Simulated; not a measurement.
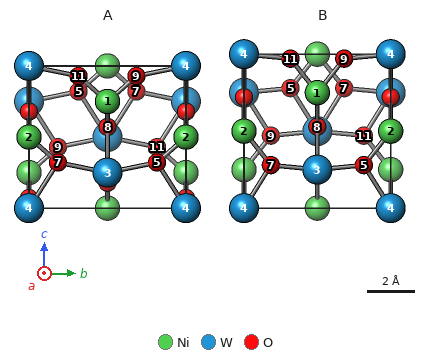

Two geometries of crystalline NiWO₄ (built on the zircon type) (coarse preliminary run), drawn at one scale. One is the start of a relaxation, the other its converged end. A ball-and-stick model of the conventional cell (2 times the calculation's cell), seen along the a axis. Lengths and directions refer to the drawn axes.

These are results of DFT PBE, scalar-relativistic, plane waves, PAW, not measurements. Set-up: plane-wave cutoff 420 eV; k-point mesh 4 × 4 × 4; occupations gaussian; smearing width 0.1 eV; collinear spin; cell and atoms relaxed; force threshold 0.04 eV/Å; at most 70 steps.

**Which one is relaxed?**

Structure B is the relaxed one. Case: zircon type (I4_1/amd, No. 141). The largest moves relative to the cell, 0.28 Å, are those of O atoms. W and Ni stay in place. The drawn cell changes as follows: a = b 6.703 → 6.265 Å (−6.5 %), c 6.070 → 6.574 Å (+8.3 %); the volume changes by −5.4 %. Some distances before and after: Ni–O 1.645 → 1.850 Å, O–W 2.160 → 1.995 Å, O–W 2.308 → 2.165 Å. Among the angles between lasting bonds that change: O–Ni–O 97.4° → 76.6°, Ni–O–W 150.2° → 133.9°, O–Ni–O 115.8° → 128.0°. The space group stays I4_1/amd (No. 141). Over 8 accepted moves (10 points after the start) the energy falls by 644 meV per atom. Largest force component: 5.7 eV/Å at the start, 0.0025 eV/Å at the end. Pressure: 5.55 GPa at the start and 0.06 GPa at the end. The SCF was repeated twice at an unchanged geometry on a basis and grid sized afresh for the cell, which shifted the energy by 2.0 meV per atom at most. Cost: 3.9 min on 1 thread of Arm Neoverse V1 (shared host), peak memory 0.57 GiB.
